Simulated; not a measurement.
CaTlCl3

Input file:

```
crystal:
  lattice:
    - [1.8924320888, -7.4310553486, 0.0]
    - [1.8924320888, 7.4310553486, 0.0]
    - [0.0, 0.0, 9.7906987672]
  atoms:
    - { symbol: Ca, position: [0.2426570355, 0.7573429645, 0.75] }
    - { symbol: Ca, position: [0.7573429645, 0.2426570355, 0.25] }
    - { symbol: Tl, position: [0.0, 0.0, 0.0] }
    - { symbol: Tl, position: [0.0, 0.0, 0.5] }
    - { symbol: Cl, position: [0.8746429441, 0.1253570559, 0.75] }
    - { symbol: Cl, position: [0.1253570559, 0.8746429441, 0.25] }
    - { symbol: Cl, position: [0.3381026384, 0.6618973616, 0.0789131598] }
    - { symbol: Cl, position: [0.6618973616, 0.3381026384, 0.9210868402] }
    - { symbol: Cl, position: [0.3381026384, 0.6618973616, 0.4210868402] }
    - { symbol: Cl, position: [0.6618973616, 0.3381026384, 0.5789131598] }
kpoints:
  mp_grid: { grid: [6, 6, 2] }
hamiltonian:
  xc: r2scan
  dispersion: rvv10
scf:
  occupations: { method: fermi_dirac, width: 0.03 }
relax:
  f_tol: 0.01
  cell: {}
  max_steps: 120
output:
  write_density: true
  write_potential: true
  elf: true
  volumetric_format: npy
```

Command:

```sh
dft run input.yaml --threads 4 --pin off --max-ram 4608MiB --backend cpu --events-out ev --progress --plain --runs-dir out
```

Below, planes, directions and counts refer to the conventional cell (a = 3.81 Å, b = 15.12 Å, c = 9.62 Å, α = 90.00°, β = 90.00°, γ = 90.00°).

The fields are those of the run's last geometry, not of the input's.

Space group Cmcm; a cell that goes back to a database of computed crystals (as listed there, or changed since), not necessarily the ambient phase; started from the NaFeF3-63 prototype, which need not be the ambient phase.

Level of theory: DFT, r2SCAN+rVV10, plane waves, PAW.

Core electrons are frozen (PAW), and the valence fields are smoothed inside the atomic spheres.

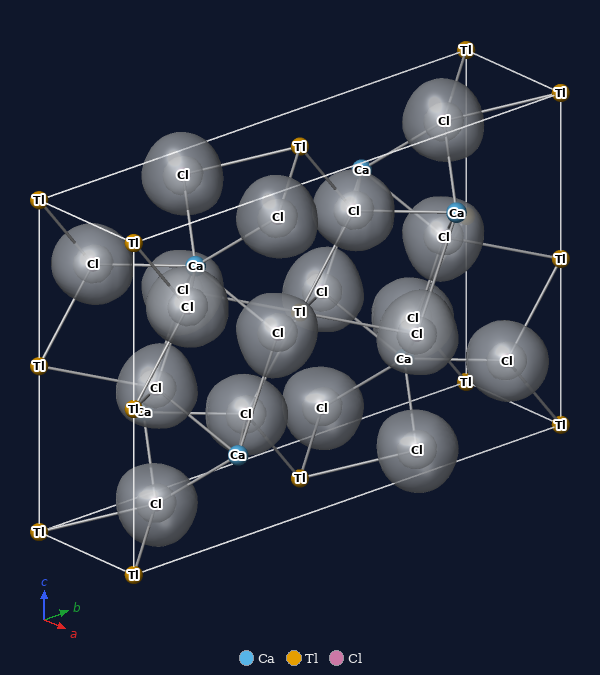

Figure 1. Isosurface of the electron localisation function at 0.8 (grey), seen at an oblique angle. Only the valence region is drawn (cores and ρ < 0.01 e/Å³ removed). Sticks mark near contacts.

Question: Identify the bonds, lone pairs and shells in this picture.

Answer: At this value the surface marks out twelve regions wrapped around Cl (the valence shell of each), counted in one cell of 20 atoms. Regions shared between cells count once. Profiles from the grid: Ca–Cl (2.74 Å): the ELF peaks at about 0.90 in the valence shell of Cl, 0.8 Å from its nucleus, and is about 0.25 at the midpoint: a largely ionic contact. Tl–Cl (3.06 Å): the ELF is about 0.10 at the midpoint (no localised pair shows between them).

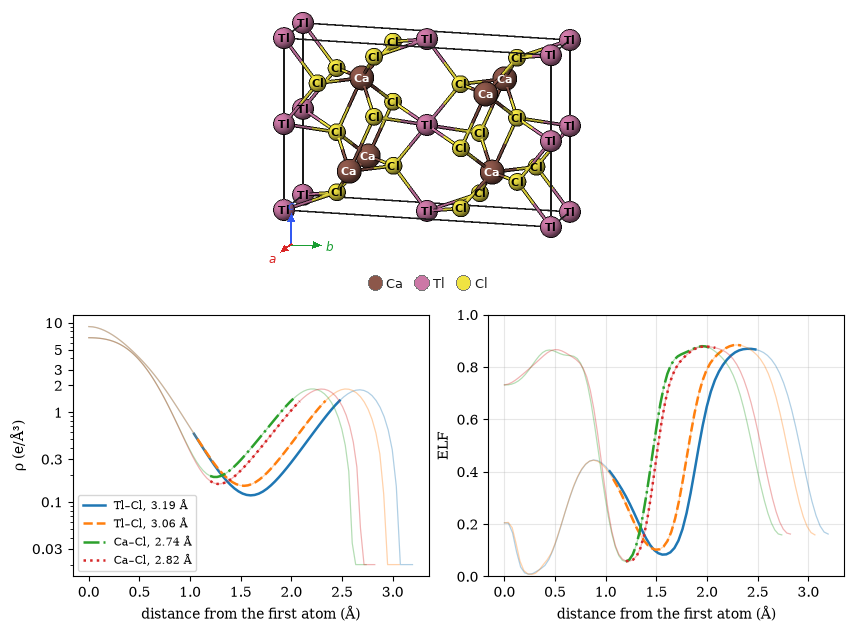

Figure 2. Valence charge density (pseudo) and ELF along straight lines between neighbouring atoms. Thin, pale parts lie inside the atomic spheres. The structure is drawn too.

Question: What can be read from the curves?

Answer: Tl–Cl (3.19 Å): ρ at the midpoint is about 0.12 e/Å³; the ELF is about 0.10 at the midpoint: no shared electron pair shows on this line.
Tl–Cl (3.06 Å): the density is about 0.15 e/Å³ at the midpoint; the ELF is about 0.10 at the midpoint; no localised pair shows between them.
Ca–Cl (2.74 Å): ρ is about 0.21 e/Å³ halfway; the ELF peaks at about 0.90 in the valence shell of Cl, 0.8 Å from its nucleus, and is about 0.25 at the midpoint: a closed-shell, largely ionic contact.
Ca–Cl (2.82 Å): ρ at the midpoint is about 0.18 e/Å³, with its minimum of 0.16 e/Å³ about 1.3 Å from Ca; the ELF peaks at about 0.90 in the valence shell of Cl, 0.8 Å from its nucleus, and is about 0.20 at the midpoint: a largely ionic contact.

Question: Metal or insulator at this level of theory?

Answer: It is gapped, with a Kohn–Sham gap of 3.5 eV at the computed k-points, an upper bound to the gap of this method.

Run time: the r2SCAN+rVV10 relaxation behind this (10 atoms in its input) needed 4.2 min of wall time on 4 threads of AMD EPYC (Zen 3), with a peak memory of 1.6 GiB. The host was shared, so the time is rough. The program was a development build.
